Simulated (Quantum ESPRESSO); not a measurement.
# Run report: ZrAs, relaxation of cell and atoms (part 2 of 2)

ZrAs (P6mm, 2 atoms in the cell); Kohn-Sham DFT of a periodic cell, PBEsol, GBRV 1.5 PBEsol, no spin polarisation (Quantum ESPRESSO 7.5); cutoff 612.26 eV, 10×10×5 k-mesh, fermi-dirac of 0.05 eV. The structure was built on a prototype by a generator; it need not be a known phase.

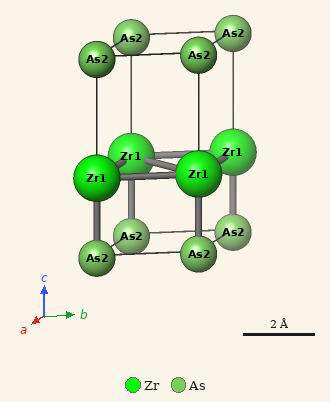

Figure 1. The structure as given in the input (ball-and-stick view of the cell of the calculation, seen slightly off an axis; atoms are numbered from 1 in the order of the input).

Log, continued:
```
   -37.3860 -15.5951 -14.9831 -14.8939  -1.5211   6.6972   8.5618  12.1710
    12.8279  13.4765  14.2534  14.3678  15.9465  16.2594  20.3133

          k =-0.0000 0.1114 0.2209 (  1473 PWs)   bands (ev):

   -37.3861 -15.6010 -14.9829 -14.8937  -1.2915   5.7210   8.7437  12.1909
    12.8413  12.9499  13.9425  15.5525  17.0360  17.2420  20.2590

          k =-0.0000 0.2229 0.0000 (  1485 PWs)   bands (ev):

   -37.3451 -15.5452 -15.2752 -14.9599  -1.1014   8.0474   8.9229  11.2106
    12.3490  13.2866  13.6216  14.0021  14.6457  14.8086  20.9060

          k =-0.0000 0.2229 0.1105 (  1470 PWs)   bands (ev):

   -37.3452 -15.5484 -15.2750 -14.9598  -0.9768   7.2414   9.1647  11.2115
    12.0142  13.1711  13.5849  13.9599  15.7407  15.7962  20.3731

          k =-0.0000 0.2229 0.2209 (  1479 PWs)   bands (ev):

   -37.3453 -15.5535 -15.2747 -14.9597  -0.7562   6.3202   9.3757  10.8881
    11.6500  13.3811  13.7358  14.0553  16.5559  18.2017  20.0171

          k =-0.0000 0.3343 0.0000 (  1493 PWs)   bands (ev):

   -37.2941 -15.6213 -15.4875 -15.0401  -0.2456   8.5751   8.8928   9.5151
    12.1356  12.6255  13.8153  14.3095  14.3125  15.2023  19.8448

          k =-0.0000 0.3343 0.1105 (  1478 PWs)   bands (ev):

   -37.2941 -15.6211 -15.4901 -15.0400  -0.1234   7.8936   8.8421   9.6921
    11.7169  12.6929  13.2266  14.9117  15.4124  16.0284  19.3510

          k =-0.0000 0.3343 0.2209 (  1482 PWs)   bands (ev):

   -37.2942 -15.6207 -15.4942 -15.0398   0.0927   7.1167   8.6227   9.6299
    11.8735  12.8032  12.8990  15.0515  16.1164  18.6127  19.1243

          k =-0.0000 0.4458 0.0000 (  1488 PWs)   bands (ev):

   -37.2523 -15.8908 -15.4403 -15.1040   0.7426   7.0627   9.1279   9.1988
    11.1790  13.3827  14.0590  14.2528  14.6727  16.5711  19.2168

          k =-0.0000 0.4458 0.1105 (  1480 PWs)   bands (ev):

   -37.2524 -15.8905 -15.4424 -15.1038   0.8740   6.8586   8.7541   9.3942
    10.8710  12.8143  13.9828  14.8728  16.2188  16.5656  18.6952

          k =-0.0000 0.4458 0.2209 (  1488 PWs)   bands (ev):

   -37.2525 -15.8900 -15.4456 -15.1037   1.1086   6.6509   7.9167   9.3512
    11.7656  12.3854  13.1372  15.7905  16.5368  18.1214  18.4744

          k = 0.0000-0.5572-0.0000 (  1484 PWs)   bands (ev):

   -37.2362 -15.9914 -15.4222 -15.1281   1.2858   6.1797   8.9838   9.6161
    10.6640  13.2184  13.9677  14.7679  15.3544  17.2874  19.0136

          k = 0.0000-0.5572 0.1105 (  1490 PWs)   bands (ev):

   -37.2363 -15.9911 -15.4240 -15.1280   1.4335   5.9899   8.8792   9.7600
    10.1933  12.6650  14.7734  14.7854  16.2178  17.2879  18.4764

          k = 0.0000-0.5572 0.2209 (  1496 PWs)   bands (ev):

   -37.2364 -15.9907 -15.4270 -15.1278   1.7025   5.7417   8.2214   9.2707
    11.4942  12.2364  13.4442  15.6939  17.2886  17.9154  18.4044

          k = 0.0965 0.1672 0.0000 (  1486 PWs)   bands (ev):

   -37.3578 -15.5595 -15.1777 -14.9485  -1.2817   7.9349   8.7345  11.6051
    12.5315  13.5303  13.6697  14.0915  14.6487  14.6513  21.4896

          k = 0.0965 0.1672 0.1105 (  1474 PWs)   bands (ev):

   -37.3578 -15.5629 -15.1775 -14.9484  -1.1559   7.0764   9.0330  11.6249
    12.2818  13.3150  13.7121  13.8044  15.6801  15.8199  21.2288

          k = 0.0965 0.1672 0.2209 (  1485 PWs)   bands (ev):

   -37.3579 -15.5682 -15.1772 -14.9483  -0.9329   6.1340   9.2368  11.6011
    11.6612  13.3314  13.4806  14.5511  16.4879  17.9934  20.6976

          k = 0.0965 0.2786 0.0000 (  1480 PWs)   bands (ev):

   -37.3118 -15.5075 -15.4758 -15.0426  -0.5757   8.3756   9.3389  10.4241
    11.6088  12.6712  13.5005  14.1597  14.2088  14.8856  21.5135

          k = 0.0965 0.2786 0.1105 (  1479 PWs)   bands (ev):

   -37.3118 -15.5103 -15.4755 -15.0425  -0.4536   7.6965   9.3960  10.4502
    11.4544  12.5026  12.8873  14.7632  15.0407  16.0202  21.0090

          k = 0.0965 0.2786 0.2209 (  1483 PWs)   bands (ev):

   -37.3119 -15.5148 -15.4752 -15.0423  -0.2377   6.8426   9.5525  10.0362
    11.2692  12.3813  13.3127  14.7210  15.8454  18.7983  20.5611

          k = 0.0965 0.3900 0.0000 (  1492 PWs)   bands (ev):

   -37.2653 -15.7624 -15.4550 -15.1359   0.3699   8.0201   8.9695   9.5709
    11.6975  12.4579  12.9490  13.7401  14.5919  16.5105  20.8325

          k = 0.0965 0.3900 0.1105 (  1492 PWs)   bands (ev):

   -37.2653 -15.7622 -15.4572 -15.1358   0.4947   7.7385   8.6479   9.7070
    11.3445  12.1196  12.7563  14.4459  16.2476  16.4398  20.2848

          k = 0.0965 0.3900 0.2209 (  1480 PWs)   bands (ev):

   -37.2654 -15.7617 -15.4607 -15.1356   0.7161   7.4969   7.8294   9.7553
    11.6172  11.8641  12.6320  15.3618  16.1448  18.7331  19.7338

          k = 0.0965 0.5015 0.0000 (  1486 PWs)   bands (ev):

   -37.2363 -15.9349 -15.4223 -15.1929   1.2273   6.5572   9.2712   9.5919
    10.8918  12.2142  13.5211  14.2275  14.8303  17.9835  20.4569

          k = 0.0965 0.5015 0.1105 (  1487 PWs)   bands (ev):

   -37.2363 -15.9346 -15.4241 -15.1927   1.3694   6.3691   9.1239   9.6371
    10.5441  11.7677  13.9585  14.1799  16.3275  17.6232  19.8752

          k = 0.0965 0.5015 0.2209 (  1489 PWs)   bands (ev):

   -37.2364 -15.9341 -15.4271 -15.1925   1.6263   6.1365   8.2883   9.5091
    11.2737  11.6442  13.1081  15.1139  17.0823  18.3584  19.3940

          k = 0.1930 0.3343 0.0000 (  1492 PWs)   bands (ev):

   -37.2702 -15.6755 -15.4606 -15.1888   0.2337   8.6881   8.8941  10.2705
    11.2565  12.1278  12.1358  13.2778  14.5578  16.6292  21.9336

          k = 0.1930 0.3343 0.1105 (  1485 PWs)   bands (ev):

   -37.2703 -15.6753 -15.4629 -15.1887   0.3566   8.1648   8.8375  10.3331
    11.1290  11.5737  11.9417  14.0342  16.2643  16.5490  21.0693

          k = 0.1930 0.3343 0.2209 (  1481 PWs)   bands (ev):

   -37.2704 -15.6749 -15.4665 -15.1885   0.5741   7.5620   8.4247  10.5392
    10.8212  10.9397  12.6972  14.9595  16.1303  19.0058  20.2768

          k = 0.1930 0.4458 0.0000 (  1478 PWs)   bands (ev):

   -37.2363 -15.8136 -15.4224 -15.3274   1.1396   7.4271   9.5527   9.5607
    11.3003  11.4751  12.5435  12.6262  14.8310  18.6082  21.3265

          k = 0.1930 0.4458 0.1105 (  1489 PWs)   bands (ev):

   -37.2364 -15.8133 -15.4242 -15.3272   1.2742   7.2354   9.2925   9.5765
    10.8821  11.0944  12.4987  13.3248  16.4064  18.0961  20.7318

          k = 0.1930 0.4458 0.2209 (  1487 PWs)   bands (ev):

   -37.2365 -15.8129 -15.4272 -15.3270   1.5153   7.0379   8.3507   9.6327
    10.3940  11.6047  12.4987  14.3053  17.0871  18.3922  20.2485

          k = 0.1930 0.5572 0.0000 (  1484 PWs)   bands (ev):

   -37.2233 -15.8617 -15.4077 -15.3841   1.6132   6.7618   9.2920  10.1048
    10.8778  11.0816  12.4614  13.2948  14.8899  19.8291  20.7545

          k = 0.1930 0.5572 0.1105 (  1488 PWs)   bands (ev):

   -37.2234 -15.8614 -15.4094 -15.3840   1.7626   6.5806   9.3000   9.8127
    10.6195  10.7295  13.0496  13.1854  16.3308  18.6231  20.8960

          k = 0.1930 0.5572 0.2209 (  1492 PWs)   bands (ev):

   -37.2235 -15.8610 -15.4121 -15.3837   2.0351   6.3419   8.6670   9.3204
    10.2432  11.7244  12.7305  14.0569  17.3886  17.9982  19.7704

          k = 0.2895 0.5015 0.0000 (  1476 PWs)   bands (ev):

   -37.2184 -15.7526 -15.5406 -15.4022   1.7484   7.3734   8.4003  10.3525
    11.3903  11.4676  11.6525  12.3231  14.8996  20.2492  20.9650

          k = 0.2895 0.5015 0.1105 (  1487 PWs)   bands (ev):

   -37.2184 -15.7524 -15.5404 -15.4038   1.8985   7.2030   8.2710   9.9712
    11.0180  11.1069  12.4003  12.4422  16.2880  19.1992  20.3662

          k = 0.2895 0.5015 0.2209 (  1501 PWs)   bands (ev):

   -37.2185 -15.7520 -15.5401 -15.4065   2.1722   6.9848   8.0867   8.8129
    10.9622  11.4628  12.6786  13.3916  17.6387  17.8197  18.8457

     the Fermi energy is    11.3246 ev

!    total energy              =    -139.08783092 Ry
     estimated scf accuracy    <          2.1E-13 Ry
     smearing contrib. (-TS)   =      -0.00124731 Ry
     internal energy E=F+TS    =    -139.08658361 Ry

     The total energy is F=E-TS. E is the sum of the following terms:
     one-electron contribution =     -27.89897212 Ry
     hartree contribution      =      20.76231241 Ry
     xc contribution           =     -48.95344350 Ry
     ewald contribution        =     -82.99648040 Ry

     convergence has been achieved in  12 iterations

     negative rho (up, down):  6.180E-02 0.000E+00

     Forces acting on atoms (cartesian axes, Ry/au):

     atom    1 type  1   force =    -0.00000000   -0.00000000    0.00016420
     atom    2 type  2   force =     0.00000000    0.00000000   -0.00016420

     Total force =     0.000232     Total SCF correction =     0.000001

     Computing stress (Cartesian axis) and pressure

     negative rho (up, down):  6.180E-02 0.000E+00
          total   stress  (Ry/bohr**3)                   (kbar)     P=       -0.12
  -0.00000047   0.00000000   0.00000000           -0.07        0.00        0.00
   0.00000000  -0.00000047  -0.00000000            0.00       -0.07       -0.00
  -0.00000000   0.00000000  -0.00000156           -0.00        0.00       -0.23

=------------------------------------------------------------------------------=
   JOB DONE.
=------------------------------------------------------------------------------=
```

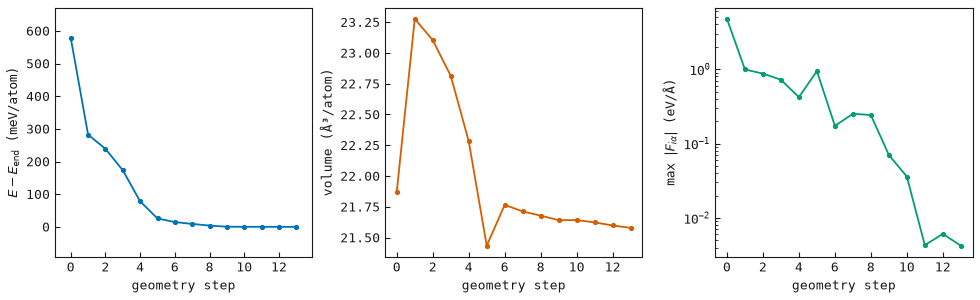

Figure 2. Progress of the relaxation, step by step (steps are counted from 0).

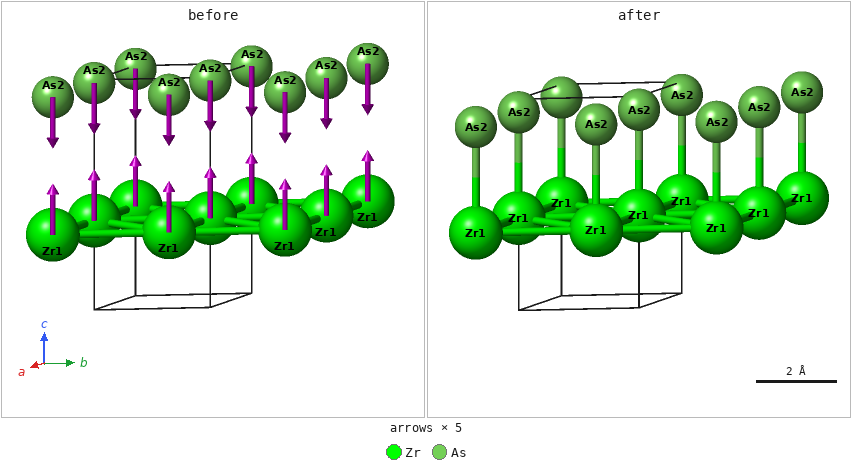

Figure 3. Before (left) and after (right) the relaxation, at one scale (ball-and-stick view of the cell of the calculation, repeated 2 × 2 × 1, seen slightly off an axis). The pink arrows give the displacements (without the part carried along by the change of the cell), magnified 5 times. After 13 geometry steps the energy has fallen by 579 meV per atom. The largest force component goes from 4.8 to 0.0042 eV/Å. The largest moves relative to the cell, 0.26 Å, are those of Zr1 and As2. Largest moves by element: Zr 0.26 Å, As 0.26 Å. The drawn cell changes as follows: a = b 2.949 → 3.055 Å (+3.6 %), c 5.810 → 5.339 Å (−8.1 %); the volume changes by −1.3 %. Distances before and after: Zr1–As2 3.471 → 2.670 Å, Zr1–Zr1 2.949 → 3.055 Å. The space group (tolerance 0.01 Å) goes from P6mm (No. 183) to P6/mmm (No. 191). (Atoms are counted from 1 in the order of the input.)

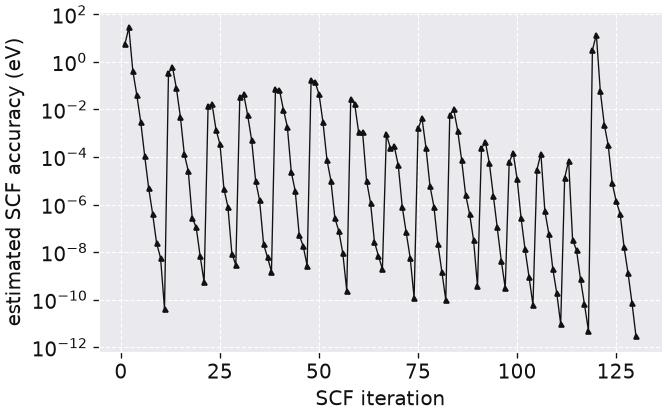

Figure 4. Convergence of the self-consistent field: estimated SCF accuracy against the iteration. The field takes 130 iterations in all.

This output came from the following input.

Input file:
```
&CONTROL
  calculation = 'vc-relax'
  prefix = 'pwscf'
  outdir = './tmp'
  pseudo_dir = './pseudo'
  tprnfor = .true.
  tstress = .true.
  disk_io = 'low'
  nstep = 40
  forc_conv_thr = 0.0004
  etot_conv_thr = 1d-05
/
&SYSTEM
  ibrav = 0
  nat = 2
  ntyp = 2
  ecutwfc = 45
  ecutrho = 360
  nbnd = 15
  occupations = 'smearing'
  smearing = 'fd'
  degauss = 0.00367493
/
&ELECTRONS
  conv_thr = 4d-10
  electron_maxstep = 120
  mixing_beta = 0.5
/
&IONS
  ion_dynamics = 'bfgs'
/
&CELL
  cell_dynamics = 'bfgs'
  press = 0
  press_conv_thr = 0.3
/
ATOMIC_SPECIES
Zr    91.2240 zr_pbesol_v1.uspp.F.UPF
As    74.9216 as_pbesol_v1.uspp.F.UPF
CELL_PARAMETERS angstrom
   2.9485508000    0.0000000000    0.0000000000
  -1.4742754000    2.5535199000    0.0000000000
   0.0000000000    0.0000000000    5.8100822700
ATOMIC_POSITIONS crystal
Zr     0.0000000000    0.0000000000    0.3886288900
As     0.0000000000    0.0000000000    0.9860846100
K_POINTS automatic
10 10 5 0 0 0
```

Command:
```bash
OMP_NUM_THREADS=1 pw.x -in pw.in > pw.out
```

Key numbers:

| quantity | value |
| --- | --- |
| outcome | converged |
| space group (tolerance 0.01 Å) | P6mm (183) → P6/mmm (191) |
| electrons treated | 17 |
| free energy | −1892.3863 eV |
| Fermi energy | 11.325 eV |
| gap on the k-point mesh | none (metallic) |
| pressure | −0.01 GPa |
| final volume | 43.16 Å³ |
| largest force (length of the vector) at the end | 0.004 eV/Å |
| final cell | a = 3.055 Å, b = 3.055 Å, c = 5.339 Å, α = 90.00°, β = 90.00°, γ = 120.00° |
| hardware | 1 thread of Arm Neoverse V1, 24 GiB of memory available, shared host |
| wall time | 4.7 min |
| peak memory | 0.16 GiB |

Notes:

Notes on the run: negative rho.
